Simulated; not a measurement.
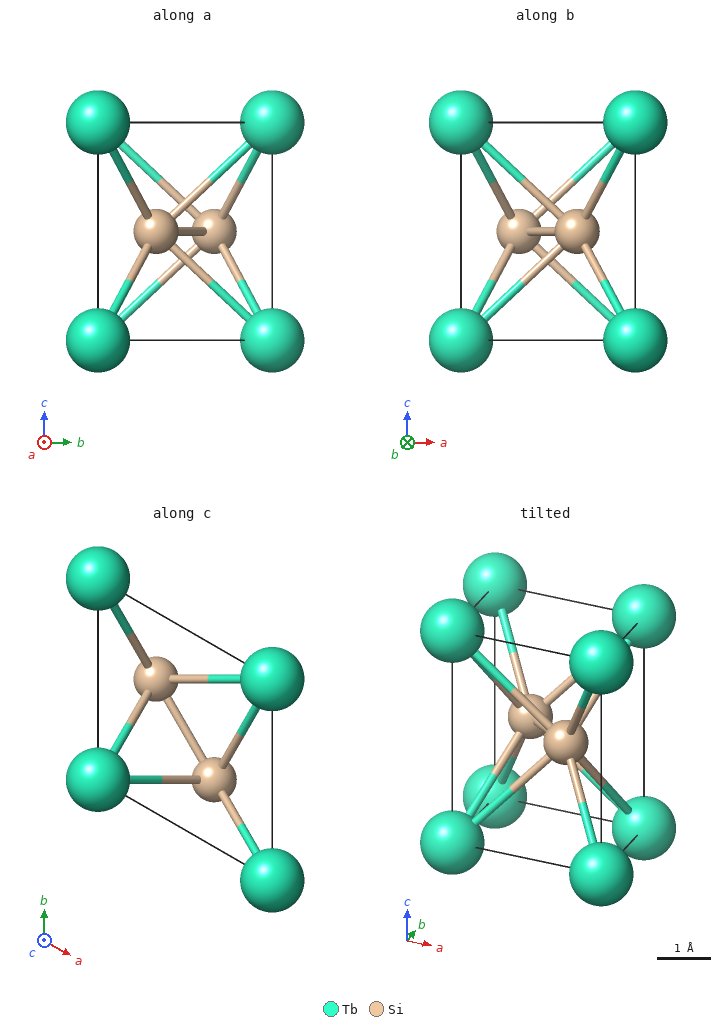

View along the a axis, along the b axis, along the c axis and slightly off an axis, drawn as a ball-and-stick model. Lines trace the edges of the conventional unit cell.

Lattice parameters: a = 3.854 Å, b = 3.854 Å, c = 4.173 Å, α = 90.00°, β = 90.00°, γ = 120.00°.

Question: Give the structure in the form of a table of Wyckoff sites.

Answer: Space group P6/mmm (No. 191).
```csv
atom,site,x,y,z
Tb,1a,0.0000,0.0000,0.0000
Si,2d,0.3333,0.6667,0.5000
```

Origin of the cell: a structure type known for this compound. Earlier steps of the study may have refined or changed the cell and positions. It went into a calculation with the program.

At this level of theory the cell isn't at rest (compressed, at 10 GPa), so its distances can differ from those at equilibrium, the more so the softer the solid.

The PBE+U single point behind this (3 atoms in its input) took 13 s on 2 threads of Arm Neoverse V1, with a peak memory of 0.56 GiB. The host was shared with other jobs. The program was a development build.
